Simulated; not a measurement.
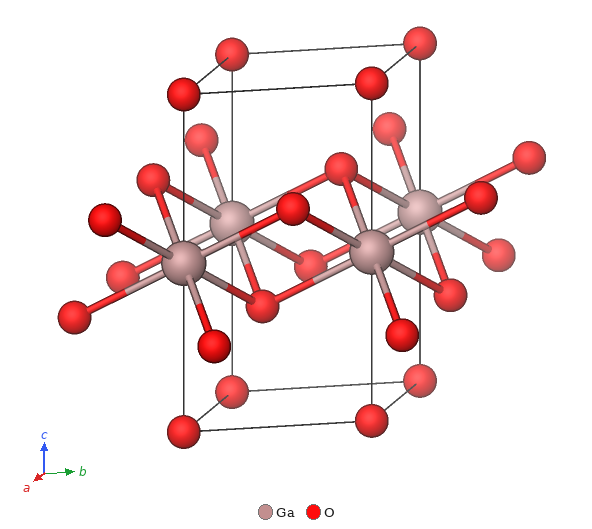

We look at a ball-and-stick model of the crystal slightly off an axis. The parallelepiped is the conventional unit cell. Atoms of adjacent cells appear where they bond to atoms in the box. Cell: a = 3.06 Å, b = 3.06 Å, c = 5.41 Å, α = 90.00°, β = 90.00°, γ = 120.00°.

The structure comes from a random cell made by a generator, so it need not be a real form of the compound. Earlier steps of the study, as a rule a relaxation of our own, may have changed the cell and positions, so they can lie some per cent off the listed ones. It was the input of a calculation with the program.

> Describe the arrangement of the atoms.

Chemical formula GaO$_{3}$. It takes space group P-3m1 (No. 164) on a primitive hexagonal lattice. Cell content 1 Ga, 3 O; Z = 1. Ga is coordinated by six O in a distorted octahedral arrangement at about 2.0 Å. O takes two kinds of site: 2d with three Ga in a trigonal pyramidal arrangement at about 2.0 Å; 1a with no bonds drawn. The contacts within bonding distance build GaO2 layers parallel to (001); some O atoms get no bond from the drawing's distance rule.

The calculation used an electronic-structure code, DFT PBE, scalar-relativistic, plane waves, PAW, with 420 eV cutoff, 18×18×10 k-mesh, Gaussian smearing of 0.1 eV, collinear spins.

> Which atoms carry magnetic moments in this run, and how do they order?

The state reached is ferromagnetic. Sizes: O 0.5 to 1.9 μB; net moment 3.0 μB in the run's cell of 4 atoms.

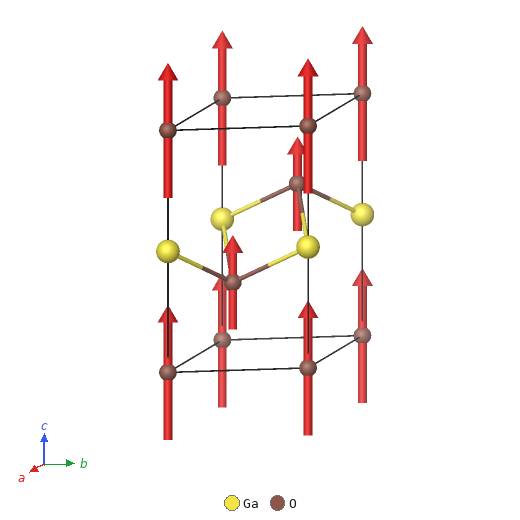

Site moments above 0.25 μB as arrows, small induced ones on non-metal atoms left out (red along the largest or up, blue against, purple across). The run's cell of 4 atoms is drawn.

> What is the band gap, if any?

No gap: in this calculation bands cross the Fermi level.

> Give the Bader charge of each element.

Ga +1.88 e; O -0.95 to +0.02 e.

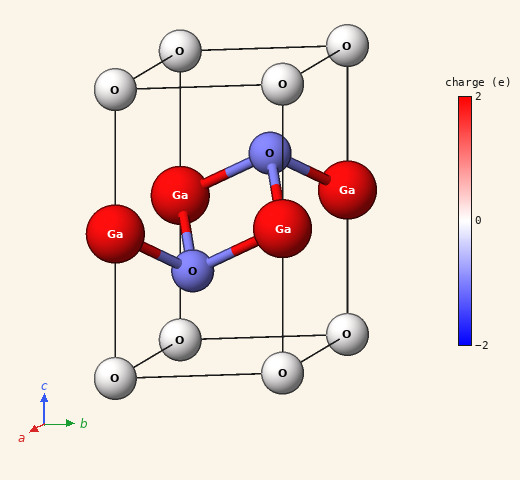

The atoms coloured by those charges. The run's cell of 4 atoms is drawn.

> Are forces and stress small enough to call this relaxed?

Yes. All forces vanish to within 0.01 eV/Å. The pressure is 0.0 GPa, close to zero.

Time and hardware: the run behind this (4 atoms in its input, 2 SCF iterations) took 97 s of wall time on one thread of Intel Xeon Platinum 8259CL (Skylake/Cascade Lake), with a peak memory of 0.82 GiB. Launch command: `dft run input.yaml --threads 1 --pin off --max-ram 2560MiB --backend cpu --events-out ev --progress --plain --runs-dir out`. The host was shared, so the time is rough. The program was a development build.
